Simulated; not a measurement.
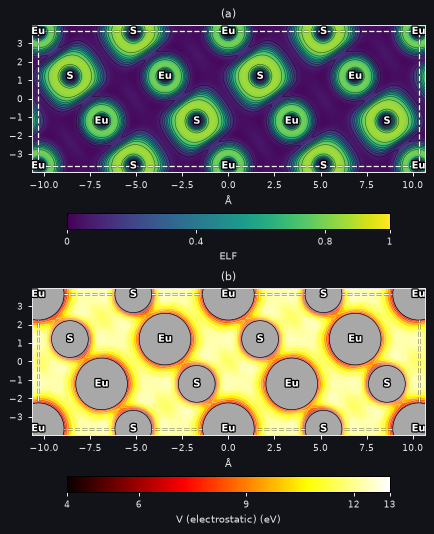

Figure. EuS. (a) ELF; (b) electrostatic potential (local pseudopotential plus Hartree) felt by an electron on the (110) plane of the cell of the magnetic structure. Grey discs cover the atomic cores in the potential map.

Space group Fm-3m (the run itself found R-3m); started from the rocksalt prototype; Hubbard U of 6 eV on Eu f only; spin-polarised.

Level of theory: DFT PBE+U, scalar-relativistic, plane waves, PAW.

Q: Read the bonding off the picture.

A: Atoms in the plane: Eu and S. Eu–S (2.98 Å): the ELF peaks at about 0.85 in the valence shell of S, 0.9 Å from its nucleus, and drops to about 0.10 between the two atoms (no shared electron pair shows on this line). The features right at Eu lie inside the PAW spheres, where the map follows smoothed inner orbitals and isn't to be read closely. Outside the cores the potential energy rises away from the atoms and is highest about 1.7 Å from the nearest atoms; its zero is arbitrary.

Run time: the PBE+U single point behind this (4 atoms in its input) took 4.1 s of wall time on 8 threads of Intel Xeon Platinum 8488C (Sapphire Rapids), with a peak memory of 0.84 GiB. The host was shared with other jobs. The program was a development build.
